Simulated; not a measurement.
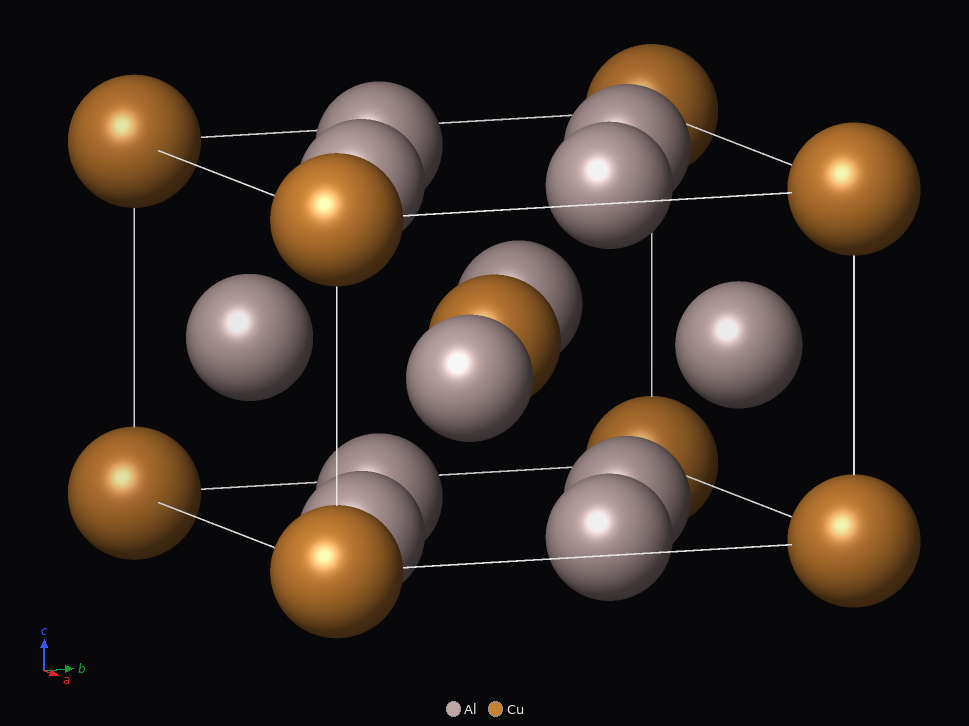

Drawn in the spheres-only manner and seen slightly off an axis. The lines enclose the conventional unit cell; boundary atoms appear with their images.

Al4Cu, space group I4/m (No. 87), a = 6.222 Å, b = 6.222 Å, c = 3.988 Å, α = 90.00°, β = 90.00°, γ = 90.00°. The cell started as a structure type filled with these elements by a generator (whether the compound takes this form wasn't checked). Earlier steps of the study may have refined or changed the cell and positions. It went into a calculation with the program.

This one geometry was computed with an electronic-structure code (DFT, plane waves, PAW) at three levels of theory: r2SCAN, LDA and PBE.

### Which level gives the highest pressure at this volume, and what does that say about its equilibrium volume?

Highest: PBE (0.0 GPa), which points to the largest equilibrium volume. Lowest, with the smallest volume: LDA (-4.9 GPa). Levels within 0.5 GPa of each other can't be told apart.

### How does the band gap change with the level of theory?

All levels give a metal.

### Collect the results in a table.

| level | cutoff (eV) | k-mesh of the run's cell | gap (eV) | pressure (GPa) |
| --- | --- | --- | --- | --- |
| r2SCAN | 500 | 12×12×12 | metal | -3.0 |
| LDA | 420 | 12×12×12 | metal | -4.9 |
| PBE | 420 | 12×12×12 | metal | 0.0 |

Gaps are taken on the k-mesh, the band path or extra points of each run.

Wall times with 5 atoms in the input: PBE single point, 1.9 min; LDA single point, 2.1 min; r2SCAN single point, 3.1 min. They ran on one thread of Intel Xeon at 2.7 GHz. Launch command: `dft run input.yaml --threads 1 --pin off --max-ram 2560MiB --backend cpu --events-out ev --progress --plain --runs-dir out`. The times give a sense of scale, and aren't a controlled comparison. The hosts were shared, and the program was a development build.
